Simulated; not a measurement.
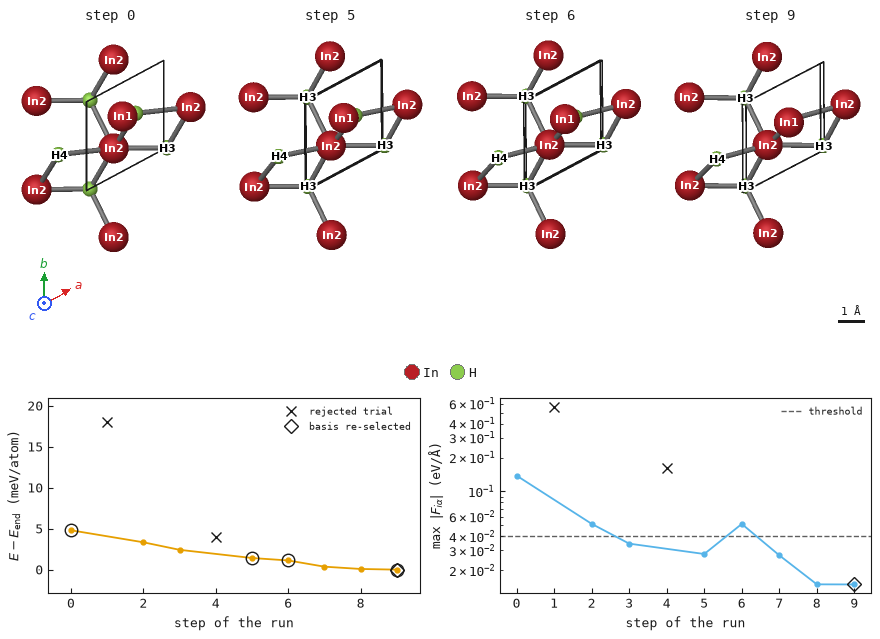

Frames of a relaxation of solid InH (a generated structure, set up in P1) (coarse preliminary run), marked on the history of the run. Style: ball-and-stick. Shown: the cell of the calculation, along the c axis.

Method: DFT PBE, scalar-relativistic, plane waves, PAW. Set-up: plane-wave cutoff 420 eV; k-point mesh 6 × 6 × 4; occupations gaussian; smearing width 0.1 eV; no spin polarisation; cell and atoms relaxed; force threshold 0.04 eV/Å; at most 70 steps.

Q: Describe the path.

A: The largest move relative to the cell is that of In1, 0.39 Å roughly along [1 −1 0]. Largest moves by element: In 0.39 Å, H 0.20 Å. The drawn cell changes as follows: a 3.521 → 3.513 Å (−0.2 %), b 3.527 → 3.495 Å (−0.9 %), c 6.630 → 6.608 Å (−0.3 %), α 79.7° → 80.8°, β 76.0° → 78.7°, γ 60.4° → 61.6°; the volume changes by +0.7 %. Near-neighbour distances that change, for instance: In2–H4 2.284 → 2.167 Å, In2–H3 2.096 → 2.196 Å, In2–H4 (another image) 2.299 → 2.224 Å, In2–H3 (another image) 2.146 → 2.094 Å. The space group stays P1 (No. 1). After 6 accepted moves (9 points after the start) the energy has fallen by 4.8 meV per atom. Largest force component: 0.14 eV/Å at the start, 0.015 eV/Å at the end. Pressure: 0.17 GPa at the start and 0.02 GPa at the end. The line search rejected the trial steps at points 1, 4 of the run, counted from 0. At 1 point the geometry stayed and the basis and grid were re-selected for the new cell (energy shift of 0.1 meV per atom at most each time). Cost: 93 s on 1 thread of Arm Neoverse V2 (shared host), peak memory 0.4 GiB. From step 0 to 5: In1 moves most (0.14 Å), volume +0.5 %, energy −3.4 meV per atom. From step 5 to 6: In1 moves most (0.07 Å), volume +0.4 %, energy −0.3 meV per atom. From step 6 to 9: In1 moves most (0.18 Å), volume −0.2 %, energy −1.1 meV per atom.

| step | E − E(0), meV/atom | largest force component, eV/Å | pressure, GPa | volume, Å³/atom | note |
| --- | --- | --- | --- | --- | --- |
| 0 | 0.00 | 0.1382 | 0.17 | 17.317 |  |
| 1 | 13.26 | 0.5632 | 0.09 | 17.204 | rejected |
| 2 | -1.47 | 0.0517 | -0.07 | 17.369 |  |
| 3 | -2.39 | 0.0345 | -0.08 | 17.404 |  |
| 4 | -0.82 | 0.1619 | -0.02 | 17.538 | rejected |
| 5 | -3.38 | 0.0279 | 0.03 | 17.408 |  |
| 6 | -3.68 | 0.0516 | 0.04 | 17.476 |  |
| 7 | -4.44 | 0.0272 | 0.00 | 17.424 |  |
| 8 | -4.72 | 0.0150 | 0.02 | 17.438 |  |
| 9 | -4.80 | 0.0150 | 0.02 | 17.438 | same geometry, new basis |
